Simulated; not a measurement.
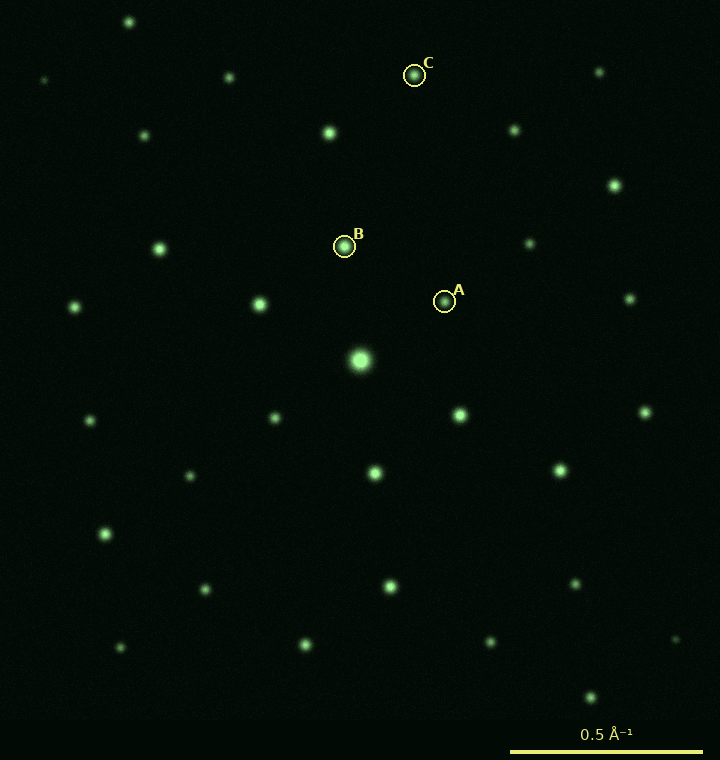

The pattern is a kinematic simulation for 200 kV electrons (no multiple scattering; isotropic B = 0.5 Å²). The zone axis points towards the electron source and the pattern is seen from the source side.

Crystal: KCl, space group P6_3/mmc (No. 194), a = 4.296 Å, c = 7.624 Å (hexagonal axes). Structure: the end point of a relaxation with DFT PBEsol, scalar-relativistic, plane waves, PAW; the starting structure was generated, so it need not be a known form of this composition.

```
atom  site  symmetry       x       y       z
   K    2d      -6m2  0.3333  0.6667  0.7500
  Cl    2a      -3m.  0.0000  0.0000  0.0000
```

Spot A is indexed 0 -1 0 and spot B 1 -1 -1.

### Give hkl for C.

C = A + 2B = 2 -3 -2 (d = 1.319 Å).

### Which zone axis is this?

The cross product of A and B is parallel to [101]; every spot obeys hu + kv + lw = 0.

### What are the spacings of A and B and the angle between them?

d(A) = 3.720 Å, d(B) = 3.343 Å, and the angle is 63.3°.

The PBEsol cell relaxation behind this (4 atoms in its input) took 16 s of wall time on one thread of Arm Neoverse V1, with a peak memory of 0.35 GiB. The host was shared, so the time is rough. The program was a development build.
